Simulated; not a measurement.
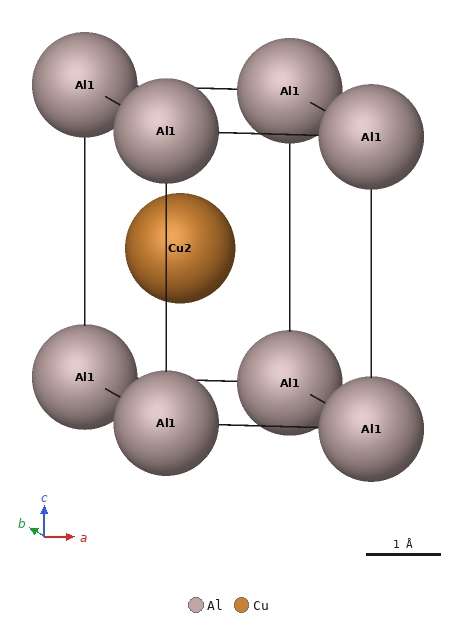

Figure 1. The structure of run 1 (spheres-only view of the cell of the calculation, seen slightly off an axis; atoms are numbered from 1 in the order of the input).

## Mending a geometry relaxation on AlCu

System: AlCu (P-6m2, 2 atoms in the cell).
Method of run 1: DFT, PBE, plane waves, PAW, no spin polarisation.

The structure was made by a generator, so it may or may not be a known phase. Some settings of this run were made unusual or wrong on purpose. Text and figures count atoms from 1; the logs count them from 0 in places.

The input, run 1:
```yaml
crystal:
  lattice:
    - [2.7915402, 0.0, 0.0]
    - [-1.3957701, 2.4175448, 0.0]
    - [0.0, 0.0, 4.0710011]
  atoms:
    - { symbol: Al, position: [0.0, 0.0, 0.0] }
    - { symbol: Cu, position: [0.3333333, 0.6666667, 0.5] }
basis:
  ecutwfc: 420
kpoints:
  mp_grid: { grid: [24, 24, 14] }
hamiltonian:
  xc: pbe
scf:
  occupations: { method: gaussian, width: 2.0 }
  max_iter: 75
output:
  forces: true
  eigenvalues: true
  stress: true
relax:
  adjacent_minimum: "off"
  f_tol: 0.01
  max_steps: 80
  cell: { stress_tol: 0.05 }
```

Command:
```bash
dft run input.yaml --threads 1 --pin off --max-ram 3072MiB --backend cpu --events-out ev --progress --plain --runs-dir out
```

Hardware: 1 thread of Arm Neoverse V2, 24 GiB of memory available, shared host.

Output, shortened to warnings, some set-up lines, iterations and results (run 1):
```
Basis set: ecut = 420 eV, 553 PW (Γ), exchange–correlation on 40×40×60 points (8 copies of the dense FFT grid, shifted against one another)
Symmetry: 12 space group operations
k-points: 488 of 8064 (time reversal used)
Initial density: superposition of atomic densities (neutral atoms: chi_scale 0, normalization atom), corrected by the library's trained network
[...]
SCF iter   1: F=—  HF=-7163.574461 eV  |F-HF|=—  |Δ(HF+E_count)|=         —  Δρ=1.44e-2  dr2=6.19e-2  ethr=1.77e-3  ⟨swp⟩=4.5  Hψ=36294  notcnv=0
SCF iter   2: F=—  HF=-7163.570455 eV  |F-HF|=—  |Δ(HF+E_count)|=   4.01e-3  Δρ=1.05e-2  dr2=3.63e-2  ethr=2.81e-4  ⟨swp⟩=1.0  Hψ=12688  notcnv=0
SCF iter   3: F=—  HF=-7163.565025 eV  |F-HF|=—  |Δ(HF+E_count)|=   5.43e-3  Δρ=4.85e-3  dr2=5.41e-3  ethr=1.65e-4  ⟨swp⟩=1.0  Hψ=8721  notcnv=0
SCF iter   4: F=—  HF=-7163.564208 eV  |F-HF|=—  |Δ(HF+E_count)|=   8.17e-4  Δρ=6.62e-4  dr2=4.74e-5  ethr=2.46e-5  ⟨swp⟩=1.5  Hψ=10091  notcnv=0
SCF iter   5: F=—  HF=-7163.564246 eV  |F-HF|=—  |Δ(HF+E_count)|=   3.85e-5  Δρ=8.19e-5  dr2=3.80e-7  ethr=2.15e-7  ⟨swp⟩=2.2  Hψ=13395  notcnv=0
[... 38 lines ...]
SCF iter   4: F=—  HF=-7163.579598 eV  |F-HF|=—  |Δ(HF+E_count)|=   1.51e-8  Δρ=1.26e-6  dr2=3.08e-10  ethr=1.18e-10  ⟨swp⟩=2.3  Hψ=13313  notcnv=0
SCF iter   5: F=-7163.579598 eV  HF=-7163.579598 eV  |F-HF|=1.73e-11  |Δ(HF+E_count)|=  4.64e-11  Δρ=2.77e-7  dr2=8.54e-12  ethr=1.40e-12  ⟨swp⟩=2.4  Hψ=12951  notcnv=0
SCF iter   6: F=-7163.579598 eV  HF=-7163.579598 eV  |F-HF|=9.09e-13  |Δ(HF+E_count)|=  2.00e-11  Δρ=6.63e-8  dr2=9.60e-13  ethr=1.00e-12  ⟨swp⟩=3.0  Hψ=31190  notcnv=0
SCF 6 converged in 6 iterations: F = -7163.579598 eV  dr2 = 9.60e-13
relax step   6: F+E_penalty+E_count = -7163.57959806 eV  Δ(F+E_penalty+E_count) = -5.830e-4 eV  max|allowed force component| = 4.626e-17 eV/Å  Δτ_max = 0.0000 Å  P = +0.014 …
basis re-selected at this cell: Δ(F+E_penalty+E_count) = -5.830e-4 eV, ΔP = +0.014 GPa vs the last step (what re-selecting the basis moved, of the pressure what is left beyond the Pulay correction that the steps carried, after the strain that the cell walked since its last selection, with what the …
SCF converged after 6 iterations
Free energy (F): -7163.579598 eV
Harris-Foulkes:  -7163.579598 eV  (|F-HF|=9.09e-13)
Internal energy: -7162.043786 eV  (E = F + TS)
E sigma→0 (E₀):  -7162.811692 eV
Entropy (-TS):   -1.535812 eV (-767.906 meV/atom)
Fermi energy:    11.716952 eV
--- Per-component energies (eV) ---
  E_band       = -449.776561
  E_kinetic    = 322.247347
  E_local      = -5548.242579  (includes V_loc(G=0)·N_el)
  E_nonlocal   = 397.950532
  E_hartree    = 2487.372874
  E_xc         = -129.157076
  E_vxc        = -144.332156  (∫ρ·V_xc dr)
  E_paw        = -2128.417552  (= ΣΔE_a)
  E_vpaw       = -452.145747  (= ΣTr[D̂ρ^β])
  E_aug_tail   = 0.000260  (compensation charges beyond the density's cutoff)
  E_ewald      = -2563.797592
  E_smearing   = -1.535812  (= −TS)
  E_closure    = 0.000000  (closes the sum)
  Σ components = -7163.579598   (vs F -7163.579598, Δ=0.00e0)
--- Forces (eV/Å), atoms counted from 1 ---
  atom   1  Al     0.00000000    -0.00000000     0.00000000
  atom   2  Cu     0.00000000     0.00000000     0.00000000
  max |Σ_I F_I| component: 5.55e-17 eV/Å
--- Stress (GPa, compression-positive) ---
        0.008483       0.000000       0.000000
        0.000000       0.008483       0.000000
        0.000000       0.000000       0.025480
  P = ⅓ Tr σ = 0.0141 GPa (0.141 kbar)
--- Relaxed structure (5 steps of the walk, 5 accepted, 1 SCFs on fresh bases) ---
  F+E_penalty+E_count = -7163.57959806 eV   max|allowed force component| = 4.626e-17 eV/Å   (the final SCF, on the basis selected at the relaxed cell)
  cell:  # Å, volume = 28.6184 Å³
    - [2.819333696458484, 0.0, 0.0]
    - [-1.409666848229242, 2.441614602878533, 0.0]
    - [0.0, 0.0, 4.157405842760601]
  atoms:
    - { symbol: Al, position: [9.25185864883372e-17, 3.700743194835692e-17, 0.0] }
    - { symbol: Cu, position: [0.3333333333333335, 0.6666666666666669, 0.5] }
```

> What went wrong, and how is the input to be mended?

The input was spoiled on purpose: a smearing of electronvolts (`scf.occupations`). So wide a smearing fills empty bands and washes out gaps and moments. The run converged all the same; its numbers are those of the faulty input and shouldn't be used.

A run of the same system that converges differs from this input as follows (lines with − go, lines with + come):
```diff
-  occupations: { method: gaussian, width: 2.0 }
-  max_iter: 75
+  occupations: { method: gaussian, width: 0.1 }
```

Output, shortened to warnings, some set-up lines, iterations and results (run 2):
```
Basis set: ecut = 420 eV, 553 PW (Γ), exchange–correlation on 40×40×60 points (8 copies of the dense FFT grid, shifted against one another)
Symmetry: 12 space group operations
k-points: 488 of 8064 (time reversal used)
Initial density: superposition of atomic densities (neutral atoms: chi_scale 0, normalization atom), corrected by the library's trained network
[...]
SCF iter   1: F=—  HF=-7162.938652 eV  |F-HF|=—  |Δ(HF+E_count)|=         —  Δρ=3.74e-3  dr2=2.42e-3  ethr=1.77e-3  ⟨swp⟩=4.2  Hψ=33132  notcnv=0
SCF iter   2: F=—  HF=-7162.938286 eV  |F-HF|=—  |Δ(HF+E_count)|=   3.67e-4  Δρ=1.36e-3  dr2=8.11e-4  ethr=1.10e-5  ⟨swp⟩=2.2  Hψ=14083  notcnv=0
SCF iter   3: F=—  HF=-7162.938051 eV  |F-HF|=—  |Δ(HF+E_count)|=   2.35e-4  Δρ=4.45e-4  dr2=2.14e-5  ethr=3.69e-6  ⟨swp⟩=2.0  Hψ=9024  notcnv=0
SCF iter   4: F=—  HF=-7162.938083 eV  |F-HF|=—  |Δ(HF+E_count)|=   3.23e-5  Δρ=1.91e-4  dr2=4.77e-6  ethr=9.72e-8  ⟨swp⟩=2.1  Hψ=10778  notcnv=0
SCF iter   5: F=—  HF=-7162.938083 eV  |F-HF|=—  |Δ(HF+E_count)|=   3.25e-7  Δρ=3.10e-5  dr2=1.20e-7  ethr=2.17e-8  ⟨swp⟩=2.0  Hψ=10306  notcnv=0
[... 8 lines ...]
SCF iter   6: F=-7162.938083 eV  HF=-7162.938083 eV  |F-HF|=0.00e0  |Δ(HF+E_count)|=  1.82e-12  Δρ=1.50e-8  dr2=5.28e-14  ethr=1.00e-12  ⟨swp⟩=1.0  Hψ=7320  notcnv=0
SCF iter   7: F=-7162.938083 eV  HF=-7162.938083 eV  |F-HF|=0.00e0  |Δ(HF+E_count)|=  9.09e-13  Δρ=4.86e-9  dr2=4.67e-15  ethr=1.00e-12  ⟨swp⟩=1.0  Hψ=7320  notcnv=0
SCF iter   8: F=-7162.938083 eV  HF=-7162.938083 eV  |F-HF|=0.00e0  |Δ(HF+E_count)|=  9.09e-13  Δρ=1.15e-9  dr2=2.50e-16  ethr=1.00e-12  ⟨swp⟩=2.1  Hψ=21418  notcnv=0
SCF 2 converged in 8 iterations: F = -7162.938083 eV  dr2 = 2.50e-16
relax step   2: F+E_penalty+E_count = -7162.93808337 eV  Δ(F+E_penalty+E_count) = -6.949e-10 eV  max|allowed force component| = 1.850e-16 eV/Å  Δτ_max = 0.0000 Å  P = +0.015 …
basis re-selected at this cell: Δ(F+E_penalty+E_count) = -6.949e-10 eV, ΔP = +0.000 GPa vs the last step (what re-selecting the basis moved, of the pressure what is left beyond the Pulay correction that the steps carried, after the strain that the cell walked since its last selection, with what the …
SCF converged after 8 iterations
Free energy (F): -7162.938083 eV
Harris-Foulkes:  -7162.938083 eV  (|F-HF|=0.00e0)
Internal energy: -7162.935801 eV  (E = F + TS)
E sigma→0 (E₀):  -7162.936942 eV
Entropy (-TS):   -0.002283 eV (-1.141 meV/atom)
Fermi energy:    12.501044 eV
--- Per-component energies (eV) ---
  E_band       = -435.933326
  E_kinetic    = 323.160307
  E_local      = -5481.871989  (includes V_loc(G=0)·N_el)
  E_nonlocal   = 399.348051
  E_hartree    = 2461.661101
  E_xc         = -129.684447
  E_vxc        = -145.045165  (∫ρ·V_xc dr)
  E_paw        = -2129.883615  (= ΣΔE_a)
  E_vpaw       = -454.847041  (= ΣTr[D̂ρ^β])
  E_aug_tail   = 0.000310  (compensation charges beyond the density's cutoff)
  E_ewald      = -2605.665519
  E_smearing   = -0.002283  (= −TS)
  E_closure    = -0.000000  (closes the sum)
  Σ components = -7162.938083   (vs F -7162.938083, Δ=0.00e0)
--- Forces (eV/Å), atoms counted from 1 ---
  atom   1  Al     0.00000000     0.00000000     0.00000000
  atom   2  Cu     0.00000000    -0.00000000     0.00000000
  max |Σ_I F_I| component: 2.22e-16 eV/Å
--- Stress (GPa, compression-positive) ---
        0.011096       0.000000       0.000000
       -0.000000       0.011096       0.000000
        0.000000       0.000000       0.021933
  P = ⅓ Tr σ = 0.0147 GPa (0.147 kbar)
--- Relaxed structure (1 steps of the walk, 1 accepted, 1 SCFs on fresh bases) ---
  F+E_penalty+E_count = -7162.93808337 eV   max|allowed force component| = 1.850e-16 eV/Å   (the final SCF, on the basis selected at the relaxed cell)
  cell:  # Å, volume = 27.4739 Å³
    - [2.79154024105798, 0.0, 0.0]
    - [-1.39577012052899, 2.417544764442747, 0.0]
    - [0.0, 0.0, 4.0710011]
  atoms:
    - { symbol: Al, position: [9.251858648833718e-17, 3.7007431948356924e-17, 0.0] }
    - { symbol: Cu, position: [0.3333333333333334, 0.6666666666666667, 0.49999999999999994] }
```

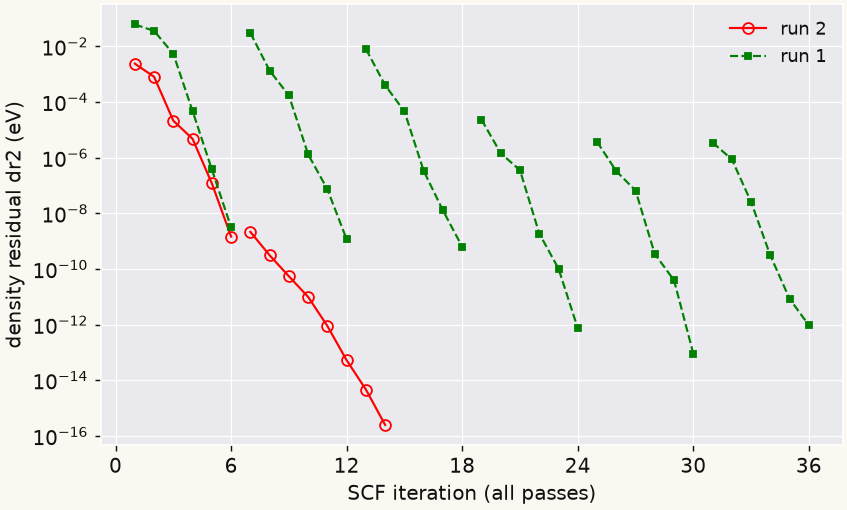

Figure 2. Convergence of the two runs: density residual dr2 against the SCF iteration. A break in a curve parts two SCF passes. Run 2 takes 14 iterations in all, and run 1 takes 36.

The two runs side by side:

```tsv
quantity	run 1	run 2
outcome	converged	converged
free energy per atom (eV)	−3581.7898	−3581.4690
energy per atom, smearing taken to zero (eV)	−3581.4058	−3581.4685
gap on the mesh (eV)	0.00	0.00
pressure (GPa)	0.01	0.01
volume per atom (Å³)	14.31	13.74
largest force (eV/Å)	0.000	0.000
SCF iterations	36	14
irreducible k-points	488	488
wall time (shared host)	1.9 min	38 s
```

The total energy of run 2 is 62.6 meV per atom lower, which measures the change of settings and not a stability. The volume per atom goes from 14.31 to 13.74 Å³. The SCF takes 14 iterations over all geometry steps against 36. On the same kind of shared host run 2 took about 0.33 times as long.
